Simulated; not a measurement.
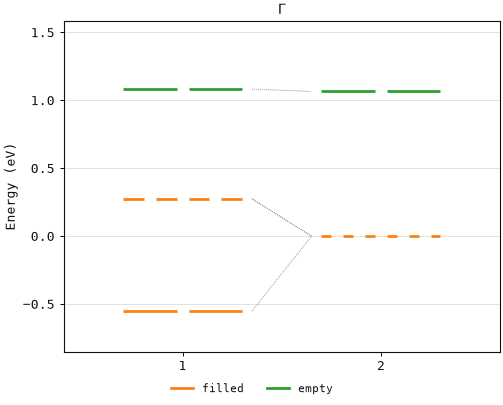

Levels at Γ, each bar one state with spin counted. Zero is the valence top without spin-orbit coupling, and the two sets are aligned on the mean of the six top valence states at Γ.

System: zincblende CdTe, space group F-43m, 2 atoms in the primitive cell, relaxed with r2SCAN, then under +1 % hydrostatic strain; cubic a = 6.626 Å. Run without spin-orbit coupling: r2SCAN, built-in PAW set, 6×6×6 k mesh, 500 eV cutoff, fixed occupations. Run with it: r2SCAN, built-in PAW set, 6×6×6 k mesh, 500 eV cutoff, Fermi-Dirac smearing of 0.02 eV. Neither carries moments.

Which column includes spin-orbit coupling?

Column 1: it splits levels that are degenerate in column 2.

How does spin-orbit coupling split the valence top at Γ?

The threefold valence top at Γ (six states with spin) splits into a fourfold level on top and a twofold one 0.83 eV below it, the split-off level.

What happens to the direct gaps?

The vertical gap goes from 1.07 to 0.81 eV at Γ. A third of the splitting is 0.28 eV, which accounts for the change at Γ: the fourfold level rises by about that much.

And the smallest gap over all k points computed?

It narrows from 1.07 eV (valence top at Γ, conduction bottom at Γ) to 0.81 eV.

The PAW data sets were made with another functional. LDA, GGA and most meta-GGA functionals understate gaps.

Of two timed runs behind this (inputs of 2 atoms), the shorter needed 2.8 s of wall time and the longer 4.1 s, on 2 threads of AMD EPYC 7R13 (Zen 3), plus one NVIDIA H100 GPU for one of the runs. Of these: r2SCAN single point, 2.8 s on 2 threads. The hosts were shared, and the program was a development build.
